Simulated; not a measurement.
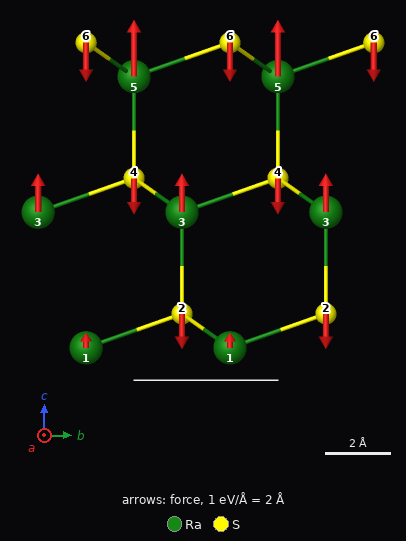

Starting geometry of a slab of composition RaS (cut from the F-43m phase) with the computed forces as red arrows. A ball-and-stick model of the cell of the calculation, outlined in the plane, without the vacuum, seen along the a axis.

The slab is the (1 1 1) face of RaS.

Level of theory: DFT PBE, scalar-relativistic, plane waves, PAW.

Input file:
```yaml
crystal:
  lattice:
    - [5.1204922448, 0.0, 0.0]
    - [-2.5602461224, 4.4344763639, 0.0]
    - [0.0, 0.0, 24.4069449237]
  atoms:
    - { symbol: Ra, position: [0.3333333333, 0.6666666667, 0.307289586] }
    - { symbol: S, position: [0.6666666667, 0.3333333333, 0.3501141224] }
    - { symbol: Ra, position: [0.6666666667, 0.3333333333, 0.4785877318] }
    - { symbol: S, position: [0.0, 0.0, 0.5214122682] }
    - { symbol: Ra, position: [0.0, 0.0, 0.6498858776] }
    - { symbol: S, position: [0.3333333333, 0.6666666667, 0.692710414] }
basis:
  ecutwfc: 600
  ecutrho_ratio: 5
kpoints:
  mp_grid: { grid: [6, 6, 1] }
hamiltonian:
  xc: pbe
scf:
  occupations: { method: gaussian, width: 0.05 }
output:
  forces: true
  eigenvalues: true
relax:
  adjacent_minimum: "off"
  f_tol: 0.02
  max_steps: 60
efield:
  axis: 3
  dipole_correction: true
  ramp_width: 0.04
```

Command:
```bash
dft run input.yaml --threads 2 --pin off --max-ram 5632MiB --backend cpu --events-out ev --progress --plain --runs-dir out
```

Is this structure relaxed? If not, where do the atoms go?

It isn't relaxed: the largest force vector, on Ra5, is 0.88 eV/Å. The final displacements follow the starting forces only in part (cosine between the two patterns 0.39). The energy falls by 0.748 eV per cell of the calculation in 13 geometry steps. The largest force component goes from 0.88 to 0.0056 eV/Å. S6 moves most relative to the layer's centre: 1.91 Å along the normal (−c). Largest moves by element: S 1.91 Å, Ra 1.85 Å. The cell doesn't change. Among the contacts that change: S4–Ra5 3.136 → 3.332 Å, Ra1–S2 3.136 → 2.966 Å, Ra3–S4 3.136 → 2.979 Å, S2–Ra3 3.136 → 3.286 Å. Among the angles between lasting bonds that change: Ra3–S4–Ra5 109.5° → 83.0°, S2–Ra3–S4 109.5° → 83.0°, Ra1–S2–Ra3 109.5° → 85.3°. The run took 4.9 min on 2 threads of Arm Neoverse V1, with other jobs on the host, peak memory 1.9 GiB.
